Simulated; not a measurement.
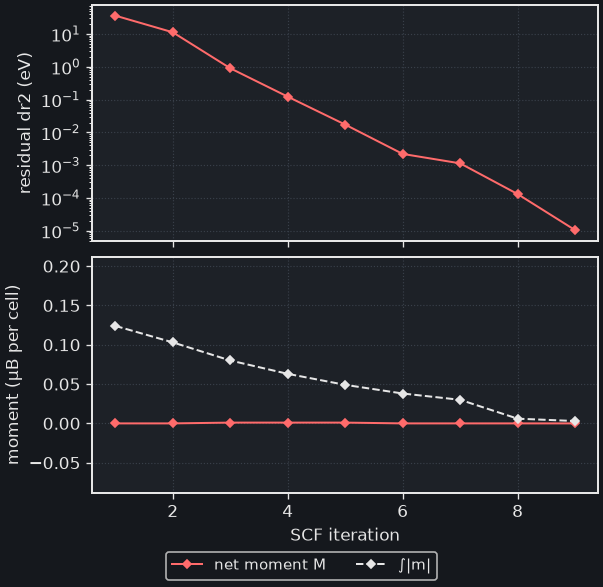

The plot shows the SCF iterations of a calculation: density residual dr2, magnetic moments. dr2 is the charge part; the magnetisation has a residual of its own.

Si₈C₇In (defect cell, 16 atoms in the cell), run with an electronic-structure code.

```
crystal:
  lattice:
    - [8.713706, 0.000000, 0.000000]
    - [0.000000, 4.356853, 0.000000]
    - [0.000000, 0.000000, 4.356853]
  atoms:
    - { symbol: Si, position: [0.999722, 0.027716, 0.983771] }
    - { symbol: Si, position: [0.511623, 0.980212, 0.999357], spin: 0.2 }
    - { symbol: Si, position: [0.256899, 0.488748, 0.016542] }
    - { symbol: Si, position: [0.754033, 0.487595, 0.051322], spin: 0.2 }
    - { symbol: Si, position: [0.242274, 0.987992, 0.508136] }
    - { symbol: Si, position: [0.732791, 0.010569, 0.455390], spin: 0.2 }
    - { symbol: Si, position: [0.008625, 0.502859, 0.501839] }
    - { symbol: Si, position: [0.507849, 0.464917, 0.461100], spin: 0.2 }
    - { symbol: C, position: [0.114200, 0.242207, 0.250680] }
    - { symbol: C, position: [0.375076, 0.739881, 0.259225] }
    - { symbol: C, position: [0.864024, 0.772727, 0.239254] }
    - { symbol: C, position: [0.365978, 0.250301, 0.767600] }
    - { symbol: C, position: [0.889289, 0.238012, 0.753223] }
    - { symbol: C, position: [0.129780, 0.724177, 0.737103] }
    - { symbol: C, position: [0.611743, 0.731610, 0.773638] }
    - { symbol: In, position: [0.620320, 0.298356, 0.283739], spin: 0.2 }
kpoints:
  mp_grid: { grid: [2, 2, 2], shift: [0.5, 0.5, 0.5] }
hamiltonian:
  xc: pbesol
magnetization:
  spin_polarized: true
scf:
  occupations: { method: fermi_dirac, width: 0.01 }
  max_iter: 9
output:
  forces: true
  eigenvalues: true
  stress: true
```

Launched with:
```bash
dft run in.yaml --threads 8 --pin off --max-ram 13300MiB --runs-dir r --events-out ev --progress --plain
```

Was self-consistency reached?

Not converged after 9 iterations. The residual is still falling at the last step (down to 10⁻⁵). The program keeps the magnetisation out of the quasi-Newton mixer until iteration 6 and then restarts the mixer with it.

Read the residual at the first and at the last step drawn.

It starts near 40 and ends near 10⁻⁵ eV.

What happens to the magnetisation?

The net moment stays at 0.00 μB per cell, though in an unconverged run this needn't be final.

Run time: the PBEsol single point behind this (16 atoms in its input) lasted 2.5 s of wall time on 8 threads of Intel Xeon 6975P-C. The host was shared, and the program was a development build.
